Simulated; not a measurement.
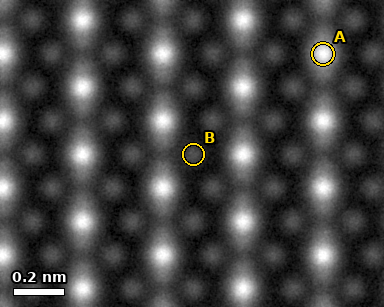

Integrated-DPC-like image of FeO₂ (P4_2/mnm, No. 136) along [111]. Simulated as the projected potential of neutral atoms (B = 0.5 Å²) blurred by a 0.50 Å probe, the thin-sample limit of integrated differential phase contrast. The display is stretched by a gamma of 0.65; percentages refer to the linear signal. Shot noise was added. Atomic positions: the geometry relaxed with DFT, PAW plane waves, pbesol+U; the starting structure was generated, so it need not be a known form of this composition.

```
CELL_PARAMETERS angstrom
4.54109 0.00000 0.00000
0.00000 4.54109 0.00000
0.00000 0.00000 2.95882
ATOMIC_POSITIONS crystal
Fe 0.00000 0.00000 0.00000
Fe 0.50000 0.50000 0.50000
O 0.30914 0.30914 0.00000
O 0.69086 0.69086 0.00000
O 0.80914 0.19086 0.50000
O 0.19086 0.80914 0.50000
```

Name the elements in each circled column.

Answer. A: Fe (2 Fe per 7.07 Å along the beam; the brightest kind). B: O (1 O per 7.07 Å along the beam; about 20 % of the brightest peak). Brightness is counted from the darkest point of the image.

Timing: the run behind this (6 atoms in its input) needed 51 s of wall time on 2 threads (processor not recorded). Command: `dft run input.yaml --threads 2 --pin off --max-ram 4096MiB --backend cpu --events-out ev --progress --plain --runs-dir out`. The program was a development build.
